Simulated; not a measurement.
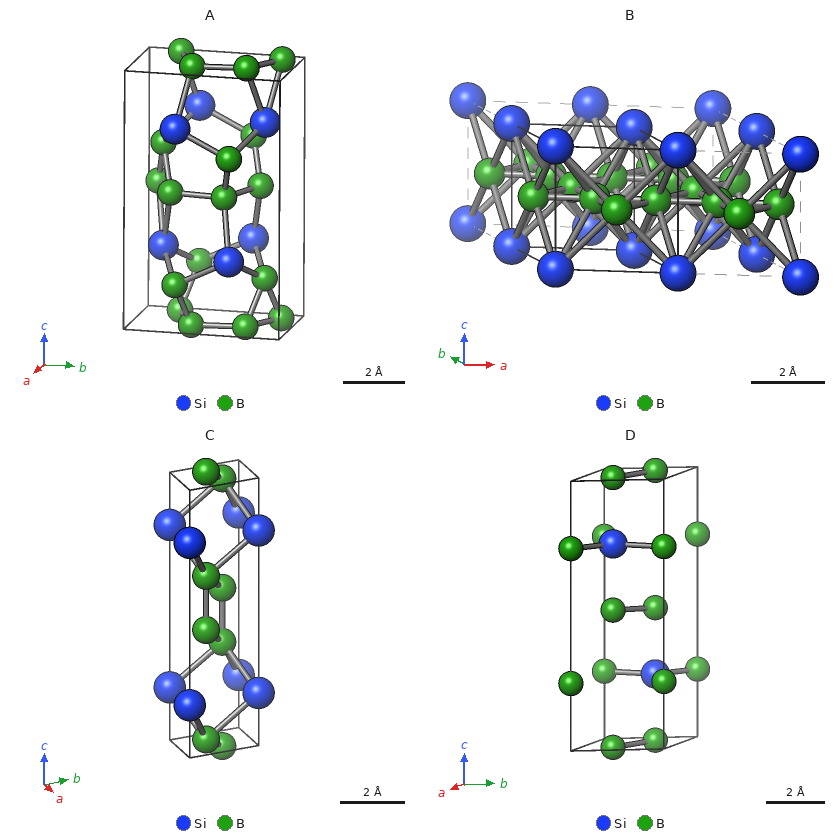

Four structures of SiB3, each relaxed to rest (conventional cells in solid outline, small ones repeated, each panel with its own scale). Method: DFT PBE, scalar-relativistic, plane waves, PAW, without spin polarisation.

Name the structure in each panel.

A: 16 atoms a cell on a base-centred monoclinic lattice, Cc; B: 4 atoms a cell on a primitive hexagonal lattice, P6/mmm; C: 8 atoms a cell on a primitive hexagonal lattice, P-3m1; D: 8 atoms a cell on a primitive hexagonal lattice, P6_3/mmc.

Which of these is lowest in energy, and how far above it do the others lie?

A, then C (+54 meV/atom), B (+286 meV/atom) and D (+642 meV/atom), energies at zero smearing.

Collect the results in a table.

| panel | structure | E − E(lowest) (meV/atom) | volume (Å³/atom) | gap (eV) |
| --- | --- | --- | --- | --- |
| A | Cc | 0 | 9.3 | metal |
| C | P-3m1 | 54 | 7.9 | metal |
| B | P6/mmm | 286 | 8.8 | metal |
| D | P6_3/mmc | 642 | 10.9 | metal |

Some of these may be structure types tried for this composition rather than known phases, and the most stable form need not be among them. Gaps are taken on the k-mesh, the band path or extra points of each run.

Cost: 4 timed runs behind this (PBE cell relaxation; inputs of 4 to 8 atoms) needed 28 s to 3.6 min of wall time each, on one thread of Arm Neoverse V1 or Arm Neoverse V2. Launch command: `dft run input.yaml --threads 1 --pin off --max-ram 2560MiB --backend cpu --events-out ev --progress --plain --runs-dir out`. The hosts were shared, so the times are rough. The program was a development build.
